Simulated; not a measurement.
## Run report: GaS, geometry relaxation (part 2 of 2)

The same run, continued: GaS (P6₃/mmc, 8 atoms in the cell); DFT, PBE, plane-wave PAW, default files, scalar-relativistic, no spin polarisation; cutoff 420 eV, 14×14×3 k-mesh, Fermi–Dirac smearing of 0.02 eV. Its volume is 0.94 times that of the source entry. It belongs to a series of runs on one base structure; here: volume scaled by 0.94, ions relaxed.

Geometry of the input (Å; fractional positions):
```
3.5118  0.0000  0.0000
-1.7559  3.0413  0.0000
0.0000  0.0000  15.1836
Ga 0.3333  0.6667  0.1710
Ga 0.6667  0.3333  0.6710
Ga 0.3333  0.6667  0.3290
Ga 0.6667  0.3333  0.8290
S  0.3333  0.6667  0.6008
S  0.6667  0.3333  0.1008
S  0.3333  0.6667  0.8992
S  0.6667  0.3333  0.3992
```

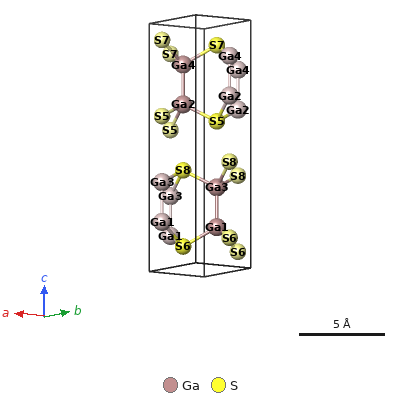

Figure 1. The geometry at step 2 of the log (ball-and-stick view of the cell of the calculation, seen at an oblique angle; neighbours outside the cell are drawn fainter; atoms are numbered from 1 in the order of the input).

Output, continued:
```
  k-point 2: bands = ["-7.9445", "-7.9317", "-7.8122", "-7.8055", "-7.8044", "-7.7847", "-7.7844", "-7.7772", "-7.7245", "-7.7244", "-7.6970", "-7.6967", "-7.6931", "-7.6930", "-7.6462", "-7.6246", "-7.5353", "-7.5351", "-7.5273", "-7.5272", "-7.3074", "-7.0514", "-6.9749", "-6.7084", "-0.1857", "0.3909", "2.1304", "3.5139", "5.0669", "5.2095", "5.3533", "5.4004", "5.4761", "5.5748", "5.6402", "5.6868", "5.7452", "7.0420", "9.4414", "10.1229", "10.5663", "10.8230", "11.6242", "11.8171", "12.0036", "12.1426"]
  k-point 47: bands = ["-8.1060", "-8.1049", "-8.0383", "-8.0371", "-7.8352", "-7.8350", "-7.7939", "-7.7935", "-7.7033", "-7.7032", "-7.6698", "-7.6697", "-7.6633", "-7.6633", "-7.5826", "-7.5822", "-7.5646", "-7.5645", "-7.3997", "-7.3997", "-5.0926", "-5.0739", "-4.9775", "-4.9581", "-0.3246", "-0.3004", "0.4831", "0.5109", "2.0245", "2.1297", "2.4871", "2.6234", "3.7684", "3.9972", "4.3462", "4.5213", "5.0802", "5.2139", "8.7720", "9.0724", "10.1451", "10.2572", "11.3189", "11.4538", "11.6902", "12.3538"]
--- Relaxed structure (3 steps of the walk, 3 accepted, 0 SCFs on fresh bases) ---
  F+E_penalty+E_count = -18745.23404924 eV   max|allowed force component| = 1.519e-2 eV/Å
  atoms:
    - { symbol: Ga, position: [0.3333333333333333, 0.6666666666666666, 0.16990494393452174] }
    - { symbol: Ga, position: [0.6666666666666666, 0.3333333333333333, 0.6699049439345217] }
    - { symbol: Ga, position: [0.3333333333333333, 0.6666666666666666, 0.3300950560654782] }
    - { symbol: Ga, position: [0.6666666666666666, 0.3333333333333333, 0.8300950560654782] }
    - { symbol: S, position: [0.3333333333333333, 0.6666666666666666, 0.5963819959013664] }
    - { symbol: S, position: [0.6666666666666666, 0.3333333333333333, 0.09638199590136651] }
    - { symbol: S, position: [0.3333333333333333, 0.6666666666666666, 0.9036180040986334] }
    - { symbol: S, position: [0.6666666666666666, 0.3333333333333333, 0.40361800409863346] }
--- Löwdin populations: 8 sites ---
  site symbol       q [e]
     0     Ga     12.8613
     1     Ga     12.8613
     2     Ga     12.8613
     3     Ga     12.8613
     4      S      6.0680
     5      S      6.0680
     6      S      6.0680
     7      S      6.0680
  spilling = 0.003719 (of n_electrons = 76.000000)
```

File populations.tsv:
```
# site	symbol	l	j	q
# orbitals = lowdin
# n_electrons = 76.000000
# spilling = 0.003719
0	Ga	0_4S	-	1.097072
0	Ga	1_4P	-	1.778262
0	Ga	2_3D	-	9.986011
1	Ga	0_4S	-	1.097072
1	Ga	1_4P	-	1.778262
1	Ga	2_3D	-	9.986011
2	Ga	0_4S	-	1.097072
2	Ga	1_4P	-	1.778262
2	Ga	2_3D	-	9.986011
3	Ga	0_4S	-	1.097072
3	Ga	1_4P	-	1.778262
3	Ga	2_3D	-	9.986011
4	S	0_3S	-	1.635905
4	S	1_3P	-	4.432085
5	S	0_3S	-	1.635905
5	S	1_3P	-	4.432085
6	S	0_3S	-	1.635905
6	S	1_3P	-	4.432085
7	S	0_3S	-	1.635905
7	S	1_3P	-	4.432085
```

File rho_z.tsv:
```
# z_ang	rho[e/angstrom^3]
# format = dft-planar-average/11
# lattice	3.511816200	0.000000000	0.000000000
# lattice	-1.755908100	3.041322042	0.000000000
# lattice	0.000000000	0.000000000	15.183584685
# sites	8
# site	31	0.000000000	2.027548028	2.579766105
# site	31	1.755908100	1.013774014	10.171558447
# site	31	-0.000000000	2.027548028	5.012026238
# site	31	1.755908100	1.013774014	12.603818580
# site	16	0.000000000	2.027548028	9.055216539
# site	16	1.755908100	1.013774014	1.463424197
# site	16	-0.000000000	2.027548028	13.720160488
# site	16	1.755908100	1.013774014	6.128368146
0.000000	4.920174e-2
0.140589	5.400578e-2
0.281177	6.887934e-2
0.421766	9.572614e-2
0.562355	1.362921e-1
0.702944	1.900101e-1
0.843532	2.499241e-1
0.984121	3.040718e-1
1.124710	3.422147e-1
1.265299	3.651162e-1
1.405887	3.838614e-1
1.546476	4.089317e-1
1.687065	4.398764e-1
1.827654	4.691870e-1
1.968242	5.019093e-1
2.108831	5.909285e-1
2.249420	8.502812e-1
2.390009	1.315343e0
2.530597	1.691677e0
2.671186	1.572379e0
2.811775	1.050317e0
2.952364	5.663605e-1
3.092952	3.091349e-1
3.233541	2.027367e-1
3.374130	1.561869e-1
3.514719	1.327873e-1
3.655307	1.215683e-1
3.795896	1.182785e-1
3.936485	1.215683e-1
4.077074	1.327873e-1
4.217662	1.561869e-1
4.358251	2.027367e-1
4.498840	3.091349e-1
4.639429	5.663605e-1
4.780017	1.050317e0
4.920606	1.572379e0
5.061195	1.691677e0
5.201784	1.315343e0
5.342372	8.502812e-1
5.482961	5.909285e-1
5.623550	5.019093e-1
5.764139	4.691870e-1
5.904727	4.398764e-1
6.045316	4.089317e-1
6.185905	3.838614e-1
6.326494	3.651162e-1
6.467082	3.422147e-1
6.607671	3.040718e-1
6.748260	2.499241e-1
6.888849	1.900101e-1
7.029437	1.362921e-1
7.170026	9.572614e-2
7.310615	6.887934e-2
7.451204	5.400578e-2
7.591792	4.920174e-2
7.732381	5.400578e-2
7.872970	6.887934e-2
8.013559	9.572614e-2
8.154147	1.362921e-1
8.294736	1.900101e-1
8.435325	2.499241e-1
8.575914	3.040718e-1
8.716502	3.422147e-1
8.857091	3.651162e-1
8.997680	3.838614e-1
9.138269	4.089317e-1
9.278857	4.398764e-1
9.419446	4.691870e-1
9.560035	5.019093e-1
9.700624	5.909285e-1
9.841212	8.502812e-1
9.981801	1.315343e0
10.122390	1.691677e0
10.262979	1.572379e0
10.403567	1.050317e0
10.544156	5.663605e-1
10.684745	3.091349e-1
10.825334	2.027367e-1
10.965922	1.561869e-1
11.106511	1.327873e-1
11.247100	1.215683e-1
11.387689	1.182785e-1
11.528277	1.215683e-1
11.668866	1.327873e-1
11.809455	1.561869e-1
11.950044	2.027367e-1
12.090632	3.091349e-1
12.231221	5.663605e-1
12.371810	1.050317e0
12.512398	1.572379e0
12.652987	1.691677e0
12.793576	1.315343e0
12.934165	8.502812e-1
13.074753	5.909285e-1
13.215342	5.019093e-1
13.355931	4.691870e-1
13.496520	4.398764e-1
13.637108	4.089317e-1
13.777697	3.838614e-1
13.918286	3.651162e-1
14.058875	3.422147e-1
14.199463	3.040718e-1
14.340052	2.499241e-1
14.480641	1.900101e-1
14.621230	1.362921e-1
14.761818	9.572614e-2
14.902407	6.887934e-2
15.042996	5.400578e-2
```

File v_z.tsv:
```
# z_ang	v_es[eV]	v_tot[eV]
# format = dft-planar-average/11
# xc	pbe
# density_cutoff_ev	1680
# datasets	Ga=:simpson_from_first_knot:soft	S=:simpson_from_first_knot:soft
# lattice	3.511816200	0.000000000	0.000000000
# lattice	-1.755908100	3.041322042	0.000000000
# lattice	0.000000000	0.000000000	15.183584685
# sites	8
# site	31	0.000000000	2.027548028	2.579766105
# site	31	1.755908100	1.013774014	10.171558447
# site	31	-0.000000000	2.027548028	5.012026238
# site	31	1.755908100	1.013774014	12.603818580
# site	16	0.000000000	2.027548028	9.055216539
# site	16	1.755908100	1.013774014	1.463424197
# site	16	-0.000000000	2.027548028	13.720160488
# site	16	1.755908100	1.013774014	6.128368146
0.000000	1.165051e1	6.245502e0
0.140589	1.156091e1	6.019295e0
0.281177	1.127547e1	5.324258e0
0.421766	1.074033e1	4.163799e0
0.562355	9.839639e0	2.561127e0
0.702944	8.339960e0	2.890209e-1
0.843532	6.252807e0	-2.589160e0
0.984121	4.080037e0	-5.505778e0
1.124710	2.358002e0	-7.993273e0
1.265299	1.194126e0	-9.874830e0
1.405887	3.810615e-1	-1.122851e1
1.546476	-2.709608e-1	-1.218439e1
1.687065	-9.222882e-1	-1.293179e1
1.827654	-1.438885e0	-1.340766e1
1.968242	-1.356395e0	-1.331165e1
2.108831	-6.254055e-1	-1.262081e1
2.249420	2.461326e-1	-1.167987e1
2.390009	8.296197e-1	-1.087488e1
2.530597	1.198426e0	-1.015986e1
2.671186	1.589576e0	-9.314472e0
2.811775	2.130794e0	-8.214139e0
2.952364	2.909119e0	-6.781382e0
3.092952	3.969794e0	-5.014646e0
3.233541	5.308453e0	-3.031647e0
3.374130	6.781894e0	-1.096005e0
3.514719	8.031542e0	4.188428e-1
3.655307	8.745130e0	1.254111e0
3.795896	8.957059e0	1.498915e0
3.936485	8.745130e0	1.254111e0
4.077074	8.031542e0	4.188428e-1
4.217662	6.781894e0	-1.096005e0
4.358251	5.308453e0	-3.031647e0
4.498840	3.969794e0	-5.014646e0
4.639429	2.909119e0	-6.781382e0
4.780017	2.130794e0	-8.214139e0
4.920606	1.589576e0	-9.314472e0
5.061195	1.198426e0	-1.015986e1
5.201784	8.296197e-1	-1.087488e1
5.342372	2.461326e-1	-1.167987e1
5.482961	-6.254055e-1	-1.262081e1
5.623550	-1.356395e0	-1.331165e1
5.764139	-1.438885e0	-1.340766e1
5.904727	-9.222882e-1	-1.293179e1
6.045316	-2.709608e-1	-1.218439e1
6.185905	3.810615e-1	-1.122851e1
6.326494	1.194126e0	-9.874830e0
6.467082	2.358002e0	-7.993273e0
6.607671	4.080037e0	-5.505778e0
6.748260	6.252807e0	-2.589160e0
6.888849	8.339960e0	2.890209e-1
7.029437	9.839639e0	2.561127e0
7.170026	1.074033e1	4.163799e0
7.310615	1.127547e1	5.324258e0
7.451204	1.156091e1	6.019295e0
7.591792	1.165051e1	6.245502e0
7.732381	1.156091e1	6.019295e0
7.872970	1.127547e1	5.324258e0
8.013559	1.074033e1	4.163799e0
8.154147	9.839639e0	2.561127e0
8.294736	8.339960e0	2.890209e-1
8.435325	6.252807e0	-2.589160e0
8.575914	4.080037e0	-5.505778e0
8.716502	2.358002e0	-7.993273e0
8.857091	1.194126e0	-9.874830e0
8.997680	3.810615e-1	-1.122851e1
9.138269	-2.709608e-1	-1.218439e1
9.278857	-9.222882e-1	-1.293179e1
9.419446	-1.438885e0	-1.340766e1
9.560035	-1.356395e0	-1.331165e1
9.700624	-6.254055e-1	-1.262081e1
9.841212	2.461326e-1	-1.167987e1
9.981801	8.296197e-1	-1.087488e1
10.122390	1.198426e0	-1.015986e1
10.262979	1.589576e0	-9.314472e0
10.403567	2.130794e0	-8.214139e0
10.544156	2.909119e0	-6.781382e0
10.684745	3.969794e0	-5.014646e0
10.825334	5.308453e0	-3.031647e0
10.965922	6.781894e0	-1.096005e0
11.106511	8.031542e0	4.188428e-1
11.247100	8.745130e0	1.254111e0
11.387689	8.957059e0	1.498915e0
11.528277	8.745130e0	1.254111e0
11.668866	8.031542e0	4.188428e-1
11.809455	6.781894e0	-1.096005e0
11.950044	5.308453e0	-3.031647e0
12.090632	3.969794e0	-5.014646e0
12.231221	2.909119e0	-6.781382e0
12.371810	2.130794e0	-8.214139e0
12.512398	1.589576e0	-9.314472e0
12.652987	1.198426e0	-1.015986e1
12.793576	8.296197e-1	-1.087488e1
12.934165	2.461326e-1	-1.167987e1
13.074753	-6.254055e-1	-1.262081e1
13.215342	-1.356395e0	-1.331165e1
13.355931	-1.438885e0	-1.340766e1
13.496520	-9.222882e-1	-1.293179e1
13.637108	-2.709608e-1	-1.218439e1
13.777697	3.810615e-1	-1.122851e1
13.918286	1.194126e0	-9.874830e0
14.058875	2.358002e0	-7.993273e0
14.199463	4.080037e0	-5.505778e0
14.340052	6.252807e0	-2.589160e0
14.480641	8.339960e0	2.890209e-1
14.621230	9.839639e0	2.561127e0
14.761818	1.074033e1	4.163799e0
14.902407	1.127547e1	5.324258e0
15.042996	1.156091e1	6.019295e0
```

Trajectory as extended XYZ (Å, eV, eV/Å), 3 frames, from step=1 to step=3:
```
8
Lattice="3.5118 0.0000 0.0000 -1.7559 3.0413 0.0000 0.0000 0.0000 15.1836" Properties=species:S:1:pos:R:3:forces:R:3 step=1 energy=-18745.16581
Ga    0.0000    2.0275    2.5967    0.0000   0.0000   0.2039
Ga    1.7559    1.0138   10.1885    0.0000   0.0000   0.2039
Ga    0.0000    2.0275    4.9951    0.0000   0.0000  -0.2039
Ga    1.7559    1.0138   12.5869    0.0000   0.0000  -0.2039
S     0.0000    2.0275    9.1223    0.0000   0.0000  -0.5597
S     1.7559    1.0138    1.5305    0.0000   0.0000  -0.5597
S     0.0000    2.0275   13.6530    0.0000   0.0000   0.5597
S     1.7559    1.0138    6.0612    0.0000   0.0000   0.5597
8
Lattice="3.5118 0.0000 0.0000 -1.7559 3.0413 0.0000 0.0000 0.0000 15.1836" Properties=species:S:1:pos:R:3:forces:R:3 step=2 energy=-18745.23361
Ga    0.0000    2.0275    2.5777    0.0000   0.0000   0.0716
Ga    1.7559    1.0138   10.1695    0.0000   0.0000   0.0716
Ga    0.0000    2.0275    5.0141    0.0000   0.0000  -0.0716
Ga    1.7559    1.0138   12.6059    0.0000   0.0000  -0.0716
S     0.0000    2.0275    9.0563    0.0000   0.0000  -0.0341
S     1.7559    1.0138    1.4645    0.0000   0.0000  -0.0341
S     0.0000    2.0275   13.7191    0.0000   0.0000   0.0341
S     1.7559    1.0138    6.1273    0.0000   0.0000   0.0341
8
Lattice="3.5118 0.0000 0.0000 -1.7559 3.0413 0.0000 0.0000 0.0000 15.1836" Properties=species:S:1:pos:R:3:forces:R:3 step=3 energy=-18745.23405
Ga    0.0000    2.0275    2.5798    0.0000   0.0000   0.0152
Ga    1.7559    1.0138   10.1716    0.0000   0.0000   0.0152
Ga    0.0000    2.0275    5.0120    0.0000   0.0000  -0.0152
Ga    1.7559    1.0138   12.6038    0.0000   0.0000  -0.0152
S     0.0000    2.0275    9.0552    0.0000   0.0000  -0.0044
S     1.7559    1.0138    1.4634    0.0000   0.0000  -0.0044
S     0.0000    2.0275   13.7202    0.0000   0.0000   0.0044
S     1.7559    1.0138    6.1284    0.0000   0.0000   0.0044
```

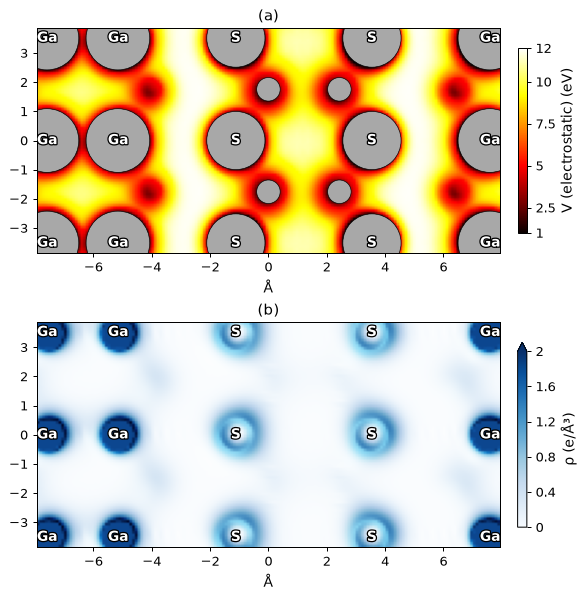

Figure 2. (a) electrostatic potential energy of an electron; (b) valence pseudo-density on the (11̄0) plane of the conventional cell. Grey discs, where drawn, cover atomic cores. The section cuts through Ga and S sites. Ga–Ga (2.43 Å): ρ at the midpoint is about 0.45 e/Å³. Away from the nuclei the density in this plane falls to 0.02 e/Å³ at its lowest. Outside the cores the potential energy rises away from the atoms and is highest about 1.9 Å from the nearest atoms; outside the discs it spans about 10 eV, and its zero is arbitrary. The fields are those of the smooth PAW valence density.

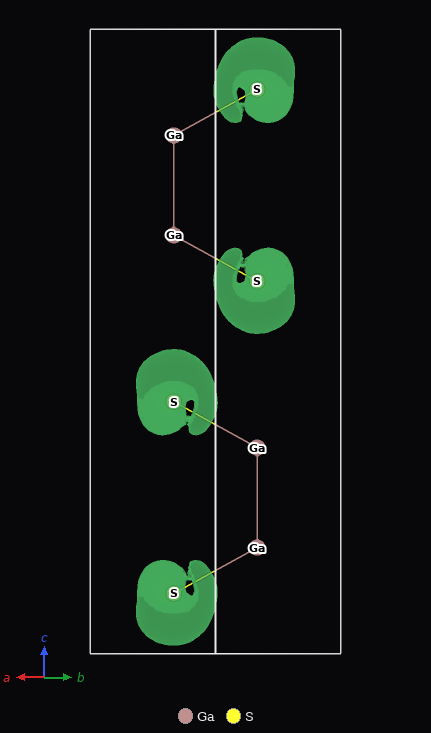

Figure 3. Isosurface of the ELF at 0.8 (green), seen along [110]. Only the valence region is drawn (cores and ρ < 0.01 e/Å³ removed). Sticks mark near contacts. The outline is the cell set on symmetry axes. Along the contacts the grid gives the following. Ga–S (2.31 Å): the ELF is about 0.65 at the midpoint. Ga–Ga (2.43 Å): the ELF peaks at about 0.75 between the atoms, which marks a shared electron pair.

Time and hardware: the run behind this (8 atoms in its input) took 34 s of wall time on one thread of Intel Xeon 6975P-C (Granite Rapids), with a peak memory of 0.67 GiB. Command: `dft run input.yaml --threads 1 --pin off --max-ram 3072MiB --backend cpu --events-out ev --progress --plain --runs-dir out`. The host was shared, so the time is rough. The program was a development build.
